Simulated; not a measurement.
**AlRu: a changed input and its effect**

System: AlRu (2 atoms in the cell).
Method of run A: DFT, PBE, PAW with the program's default frozen-core files, scalar-relativistic, no spin polarisation.

Its volume is 0.72 times that of the source entry. Text and figures count atoms from 1; the logs count them from 0 in places.

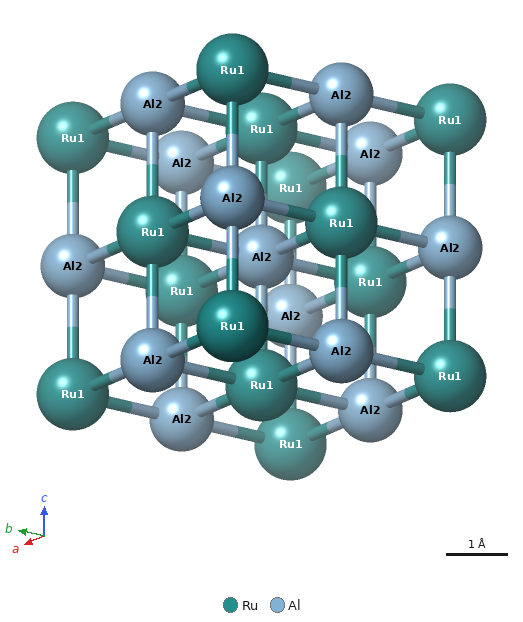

Figure 1. The structure (ball-and-stick view of the cell 4 times as large as that of the calculation, set on its symmetry axes, seen at an oblique angle; atoms are numbered from 1 in the order of the input). Near neighbours in the crystal (not all of them lie inside the picture): Ru has 6 Al at 2.23 Å; Al has 6 Ru at 2.23 Å.

Input file, run A:
```yaml
crystal:
  lattice:
    - [0.0, 2.2342867016, 2.2342867016]
    - [2.2342867016, 0.0, 2.2342867016]
    - [2.2342867016, 2.2342867016, 0.0]
  atoms:
    - { symbol: Ru, position: [0.0, 0.0, 0.0] }
    - { symbol: Al, position: [0.5, 0.5, 0.5] }
kpoints:
  mp_grid: { grid: [14, 14, 14] }
scf:
  occupations: { method: fermi_dirac, width: 0.1 }
hamiltonian:
  xc: pbe
  pseudopotentials: { kind: paw }
output:
  forces: true
  stress: true
  eigenvalues: true
  populations: true
```

Command:
```bash
dft run input.yaml --threads 1 --pin off --max-ram 2048MiB --backend cpu --events-out ev --progress --plain --runs-dir out
```

Hardware: 1 thread of Arm Neoverse V2, 24 GiB of memory available, shared host.

Output, shortened to warnings, some set-up lines, iterations and results (run A):
```
Basis set: ecut = 420 eV, 411 PW (Γ), exchange–correlation on 48×48×48 points (8 copies of the dense FFT grid, shifted against one another)
Symmetry: 48 space group operations
k-points: 104 of 2744
Initial density: superposition of atomic densities (neutral atoms: chi_scale 0, normalization atom), corrected by the library's trained network
[...]
SCF iter   1: F=—  HF=-6414.026021 eV  |F-HF|=—  |Δ(HF+E_count)|=         —  Δρ=1.39e-2  dr2=2.38e-2  ethr=1.77e-3  ⟨swp⟩=5.0  Hψ=8362  notcnv=0
SCF iter   2: F=—  HF=-6414.021397 eV  |F-HF|=—  |Δ(HF+E_count)|=   4.62e-3  Δρ=7.97e-3  dr2=9.56e-3  ethr=1.25e-4  ⟨swp⟩=1.0  Hψ=2288  notcnv=0
SCF iter   3: F=—  HF=-6414.017810 eV  |F-HF|=—  |Δ(HF+E_count)|=   3.59e-3  Δρ=6.32e-4  dr2=3.04e-5  ethr=5.03e-5  ⟨swp⟩=2.0  Hψ=2367  notcnv=0
SCF iter   4: F=—  HF=-6414.017801 eV  |F-HF|=—  |Δ(HF+E_count)|=   9.01e-6  Δρ=5.11e-5  dr2=1.08e-7  ethr=1.60e-7  ⟨swp⟩=2.4  Hψ=2342  notcnv=0
SCF iter   5: F=-6414.017801 eV  HF=-6414.017801 eV  |F-HF|=9.08e-9  |Δ(HF+E_count)|=   2.28e-7  Δρ=1.18e-5  dr2=4.22e-9  ethr=5.68e-10  ⟨swp⟩=2.2  Hψ=2263  notcnv=0
SCF iter   6: F=-6414.017801 eV  HF=-6414.017801 eV  |F-HF|=1.75e-10  |Δ(HF+E_count)|=   9.47e-9  Δρ=1.12e-6  dr2=2.26e-10  ethr=2.22e-11  ⟨swp⟩=2.2  Hψ=4832  notcnv=0
SCF 1 converged in 6 iterations: F = -6414.017801 eV  dr2 = 2.26e-10
SCF converged after 6 iterations
Free energy (F): -6414.017801 eV
Harris-Foulkes:  -6414.017801 eV  (|F-HF|=1.75e-10)
Internal energy: -6413.977623 eV  (E = F + TS)
E sigma→0 (E₀):  -6413.997712 eV
Entropy (-TS):   -0.040179 eV (-20.089 meV/atom)
Fermi energy:    20.514651 eV
--- Per-component energies (eV) ---
  E_band       = -52.196466
  E_kinetic    = 562.408515
  E_local      = -1616.890918  (includes V_loc(G=0)·N_el)
  E_nonlocal   = 362.742723
  E_hartree    = 574.304325
  E_xc         = -237.288489
  E_vxc        = -277.301559  (∫ρ·V_xc dr)
  E_paw        = -3933.092636  (= ΣΔE_a)
  E_vpaw       = -231.764386  (= ΣTr[D̂ρ^β])
  E_aug_tail   = -0.000189  (compensation charges beyond the density's cutoff)
  E_ewald      = -2126.160955
  E_smearing   = -0.040179  (= −TS)
  E_closure    = 0.000000  (closes the sum)
  Σ components = -6414.017801   (vs F -6414.017801, Δ=0.00e0)
--- Forces (eV/Å), atoms counted from 1 ---
  atom   1  Ru    -0.00000000     0.00000000     0.00000000
  atom   2  Al     0.00000000    -0.00000000    -0.00000000
  max |Σ_I F_I| component: 5.26e-31 eV/Å
--- Stress (GPa, compression-positive) ---
       93.755422       0.000000       0.000000
        0.000000      93.755422       0.000000
        0.000000       0.000000      93.755422
  P = ⅓ Tr σ = 93.7554 GPa (937.554 kbar)
--- Löwdin populations: 2 sites ---
  site symbol       q [e]
     0     Ru     16.3048
     1     Al      2.5913
  spilling = 0.005471 (of n_electrons = 19.000000)
```

For run B the input was changed thus:
```diff
-  occupations: { method: fermi_dirac, width: 0.1 }
+  occupations: { method: tetrahedron }
+accuracy: medium
```

What does this change do to the results?

The energy of run B (smearing taken to zero) is 1.8 meV per atom lower, the joint effect of these numerical settings, which can't be told apart here. The pressure goes from 93.76 to 93.35 GPa. The number of SCF iterations is the same.

Output, shortened to warnings, some set-up lines, iterations and results (run B):
```
Warning: output.forces, output.stress, relax.cell or npt_langevin: where a Kohn–Sham band that disperses or a degenerate level is filled in part under the method tetrahedron, the forces or the stress that this run publishes need not agree with its energy (scf.occupations.method in the input reference, under Limitations); prefer a smearing scheme for the forces or the stress
Basis set: ecut = 420 eV, 411 PW (Γ), exchange–correlation on 48×48×48 points (8 copies of the dense FFT grid, shifted against one another)
Symmetry: 48 space group operations
k-points: 104 of 2744
Initial density: superposition of atomic densities (neutral atoms: chi_scale 0, normalization atom), corrected by the library's trained network
[...]
SCF iter   1: F=—  HF=-6414.009576 eV  |F-HF|=—  |Δ(HF+E_count)|=         —  Δρ=1.46e-2  dr2=2.63e-2  ethr=1.77e-3  ⟨swp⟩=5.9  Hψ=7798  notcnv=0
SCF iter   2: F=—  HF=-6414.003593 eV  |F-HF|=—  |Δ(HF+E_count)|=   5.98e-3  Δρ=6.64e-3  dr2=2.90e-3  ethr=1.39e-4  ⟨swp⟩=2.0  Hψ=2705  notcnv=0  defer=26
SCF iter   3: F=—  HF=-6414.001521 eV  |F-HF|=—  |Δ(HF+E_count)|=   2.07e-3  Δρ=1.67e-3  dr2=3.30e-4  ethr=1.53e-5  ⟨swp⟩=2.0  Hψ=2792  notcnv=0  defer=26
SCF iter   4: F=—  HF=-6414.001395 eV  |F-HF|=—  |Δ(HF+E_count)|=   1.26e-4  Δρ=1.80e-4  dr2=4.64e-6  ethr=1.73e-6  ⟨swp⟩=2.0  Hψ=2832  notcnv=0  defer=26
SCF iter   5: F=—  HF=-6414.001388 eV  |F-HF|=—  |Δ(HF+E_count)|=   7.19e-6  Δρ=1.52e-5  dr2=3.47e-8  ethr=5.26e-10  ⟨swp⟩=3.6  Hψ=6973  notcnv=0
SCF iter   6: F=-6414.001387 eV  HF=-6414.001387 eV  |F-HF|=2.07e-9  |Δ(HF+E_count)|=   2.00e-7  Δρ=3.76e-6  dr2=2.88e-9  ethr=1.82e-10  ⟨swp⟩=3.0  Hψ=5401  notcnv=0
SCF 1 converged in 6 iterations: F = -6414.001387 eV  dr2 = 2.88e-9
SCF converged after 6 iterations
Stability not checked: this state was not tested for a lower state beside it, because cold or Methfessel-Paxton smearing, or corrected tetrahedra, fill the levels in a way that the test cannot read (fill_not_monotonic; see scf.lower_state_search)
Free energy (F): -6414.001387 eV
Harris-Foulkes:  -6414.001387 eV  (|F-HF|=2.07e-9)
Internal energy: -6414.001396 eV  (E = F + TS)
E sigma→0 (E₀):  -6414.001387 eV
Entropy (-TS):   0.000008 eV (0.004 meV/atom)
Fermi energy:    20.475726 eV
--- Per-component energies (eV) ---
  E_band       = -52.135545
  E_kinetic    = 562.430204
  E_local      = -1617.005300  (includes V_loc(G=0)·N_el)
  E_nonlocal   = 362.725641
  E_hartree    = 574.396258
  E_xc         = -237.294590
  E_vxc        = -277.310351  (∫ρ·V_xc dr)
  E_paw        = -3933.092465  (= ΣΔE_a)
  E_vpaw       = -231.770565  (= ΣTr[D̂ρ^β])
  E_aug_tail   = -0.000189  (compensation charges beyond the density's cutoff)
  E_ewald      = -2126.160955
  E_smearing   = 0.000008  (= −TS)
  E_closure    = 0.000000  (closes the sum)
  Σ components = -6414.001387   (vs F -6414.001387, Δ=0.00e0)
--- Forces (eV/Å), atoms counted from 1 ---
  atom   1  Ru    -0.00000000    -0.00000000    -0.00000000
  atom   2  Al     0.00000000    -0.00000000    -0.00000000
  max |Σ_I F_I| component: 7.40e-31 eV/Å
--- Stress (GPa, compression-positive) ---
       93.351593       0.000000      -0.000000
        0.000000      93.351593      -0.000000
       -0.000000      -0.000000      93.351593
  P = ⅓ Tr σ = 93.3516 GPa (933.516 kbar)
--- Löwdin populations: 2 sites ---
  site symbol       q [e]
     0     Ru     16.3103
     1     Al      2.5856
  spilling = 0.005478 (of n_electrons = 19.000000)
```

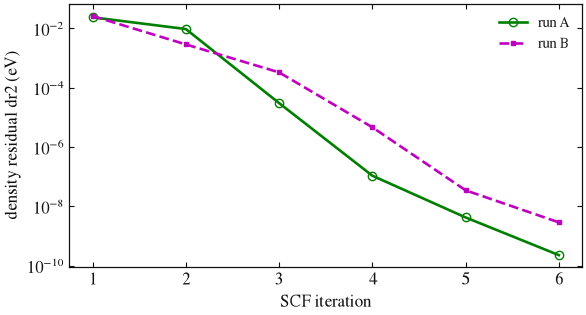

Figure 2. Convergence of the two runs: density residual dr2 against the SCF iteration. Run A takes 6 iterations in all, and run B takes 6.

The two runs side by side:

| quantity | run A | run B |
| --- | --- | --- |
| outcome | converged | converged |
| free energy per atom (eV) | −3207.0089 | −3207.0007 |
| energy per atom, smearing taken to zero (eV) | −3206.9989 | −3207.0007 |
| pressure (GPa) | 93.76 | 93.35 |
| largest force (eV/Å) | 0.000 | 0.000 |
| SCF iterations | 6 | 6 |
| irreducible k-points | 104 | 104 |
| plane waves at Γ | 411 | 411 |
| wall time (shared host) | 2.2 s | 2.3 s |

For run A: The cell is under a pressure of 94 GPa at this level, so it is not at its equilibrium volume. For run B: Warnings: forces and stress from tetrahedron occupations may miss the slope of the energy. The cell is under a pressure of 93 GPa at this level, so it is not at its equilibrium volume.
